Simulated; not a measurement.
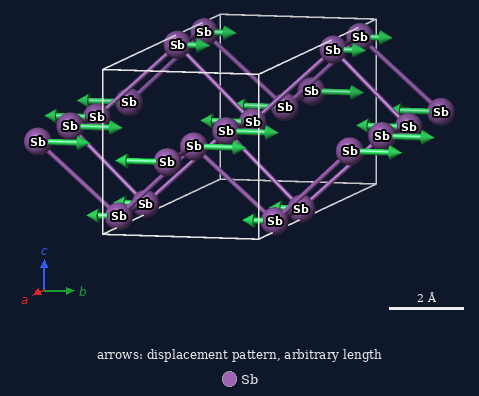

One vibrational mode of crystalline Sb (a generated structure) at the zone centre. The green arrows are the displacements of the atoms (eigenvector over the root of the mass), of arbitrary overall length and sign. A ball-and-stick model of the cell of the calculation, seen slightly off an axis.

Computed with DFT PBE, scalar-relativistic, plane waves, PAW. Set-up: plane-wave cutoff 420 eV; k-point mesh 4 × 8 × 8; occupations fermi dirac; smearing width 0.15 eV; no spin polarisation.

The frequencies depend somewhat on the k-mesh and the smearing.

What mode is this, and where does it lie in the spectrum?

Answer. This is the B₃g mode at 74 cm⁻¹, optical level 10 of 20, counted from below (close levels taken together), Raman-active by symmetry. All motion is along b; atoms of one kind move against one another, with no net shift of any sublattice.

Run time: the PBE phonon run behind this took 10 min of wall time on 4 threads of AMD EPYC 9R45 (Zen 5), with a peak memory of 4.6 GiB. The host was shared, so the time is rough. The program was a development build.
